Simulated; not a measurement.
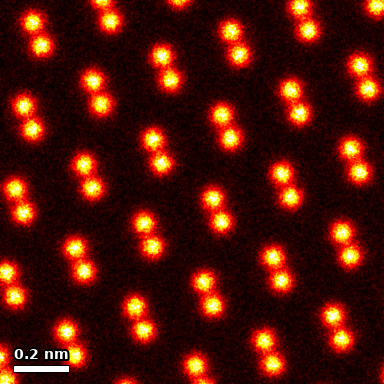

Z-contrast image of Ge (P6_3/mmc, No. 194) along [101]. The image is simulated as a sum over atoms of Z^1.6, blurred by a 0.58 Å probe (no channelling). The probe carries 25 % of its weight in a tail 2.5 times as wide. Shot noise was added. Model: coordinates from a relaxation with the program, DFT, BLYP, plane waves (420 eV) with PAW, scalar-relativistic; the starting structure was generated, so it need not be a known form of this composition.

Interpret the image.

Answer. The columns repeat on a centred rectangular net of 2.67 × 5.51 Å (plane group c2mm). All columns are alike (Ge). The shortest distance between visible columns is 0.92 Å in projection. Along the beam the structure repeats every 5.86 Å.

Run time: the BLYP relaxation behind this (2 atoms in its input) needed 12 s on 2 threads of Arm Neoverse V2. The host was shared, and the program was a development build.
